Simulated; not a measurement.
System: CO, space group Fm-3m (No. 225) (one of a set of cubic test structures, which need not be the stable phase).

Method: equation of state of a cubic crystal from periodic Kohn-Sham density functional theory without spin, third-order Birch-Murnaghan fit to the free energies; pressure corrected for the finite basis (development build). Level: r2SCAN.

- structure type: rock salt
- atoms in cell: 2
- space group number: 225
- lattice centring: face-centred primitive
- k mesh: 15×15×15
- occupation method: Fermi–Dirac
- occupation width: 0.1 eV
- wave cutoff: 700 eV
- datasets: hard PAW
- density tolerance: 1e−09 eV
- bands: 9
- density cutoff ratio: 4
- search for lower states: default
- xc grid level: 2

Predict the energy above the lowest point and pressure against volume. The volume takes the values 7.2223, 7.4578, 7.6933, 7.9288, 8.1643 Å³/atom.

A third-order Birch–Murnaghan fit gives V0 = 7.74 Å³/atom, B0 = 185 GPa and B′ = 3.8. The energy above the lowest point is 22.5 meV/atom at volume 7.2223 Å³/atom and 11.9 meV/atom at 8.1643 Å³/atom; the lowest computed point is at volume 7.6933 Å³/atom (0.0 meV/atom). The pressure falls from 14.7 GPa at volume 7.2223 Å³/atom to −8.8 GPa at 8.1643 Å³/atom, and changes sign near 7.75 Å³/atom.

```json
{"volume (Å³/atom)": "7.2223", "energy above the lowest point (meV/atom)": "22.5", "pressure (GPa)": "14.7"}
{"volume (Å³/atom)": "7.4578", "energy above the lowest point (meV/atom)": "6.3", "pressure (GPa)": "7.5"}
{"volume (Å³/atom)": "7.6933", "energy above the lowest point (meV/atom)": "0.0", "pressure (GPa)": "1.3"}
{"volume (Å³/atom)": "7.9288", "energy above the lowest point (meV/atom)": "2.2", "pressure (GPa)": "-4.2"}
{"volume (Å³/atom)": "8.1643", "energy above the lowest point (meV/atom)": "11.9", "pressure (GPa)": "-8.8"}
```

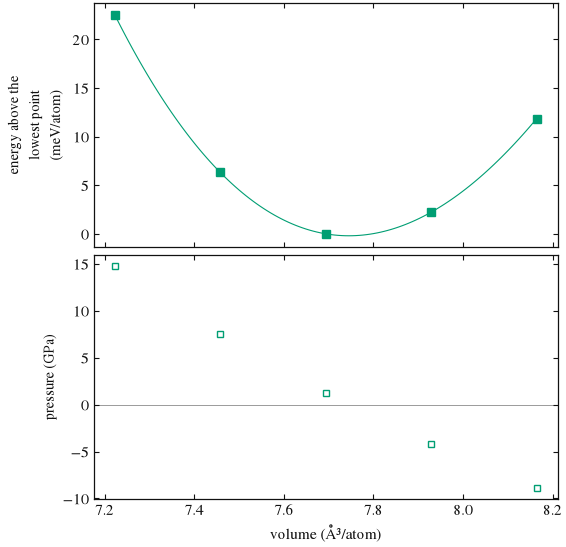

Caveats: cubic model structure, not the ambient form; pseudopotentials made with PBE, not this functional.
